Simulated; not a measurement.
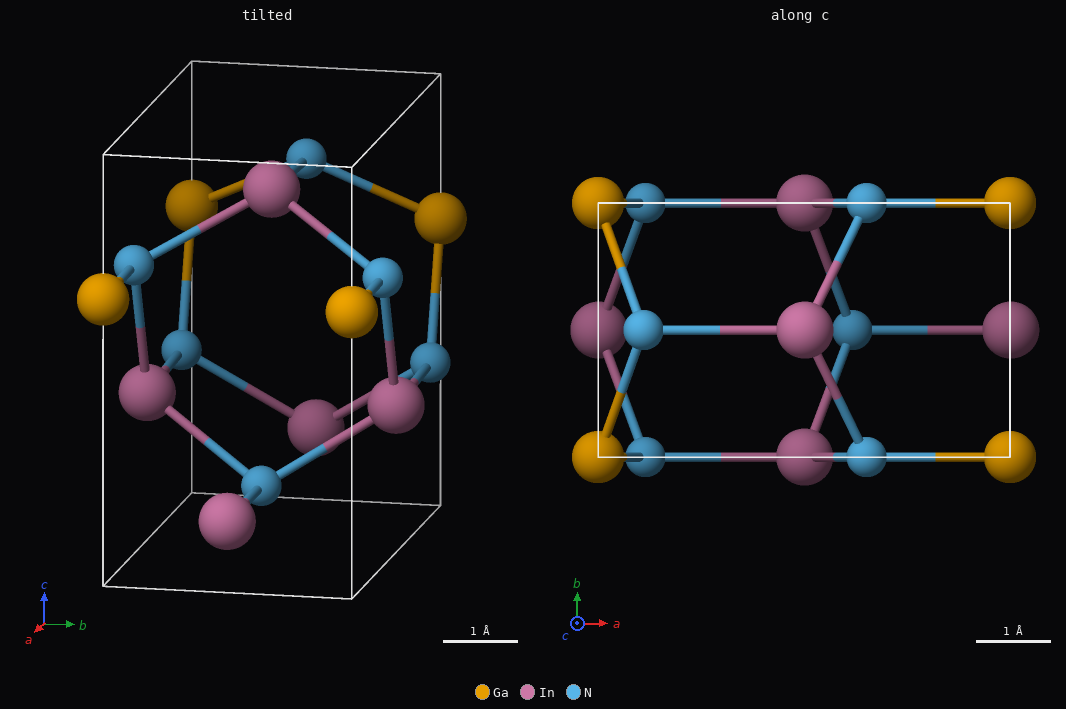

View slightly off an axis and along the c axis, drawn as a ball-and-stick model. The edges of the conventional unit cell are marked.

In3GaN4, space group Pm (No. 6), a = 5.59 Å, b = 3.45 Å, c = 6.00 Å, α = 90.00°, β = 90.09°, γ = 90.00°.

Computational set-up: difference of finished runs, DFT, HSE06, plane waves, PAW, E_cut = 420 eV.

Question: Does it come out as a metal, or with a gap?

Answer: A semiconductor at this level, with a gap of 1.04 eV.

The model was built from a structure type filled with these elements by a generator (whether the compound takes this form wasn't checked). Earlier steps of the study, as a rule a relaxation of our own, may have changed the cell and positions, so they can lie some per cent off the listed ones. The program was used for an electronic-structure calculation on it.
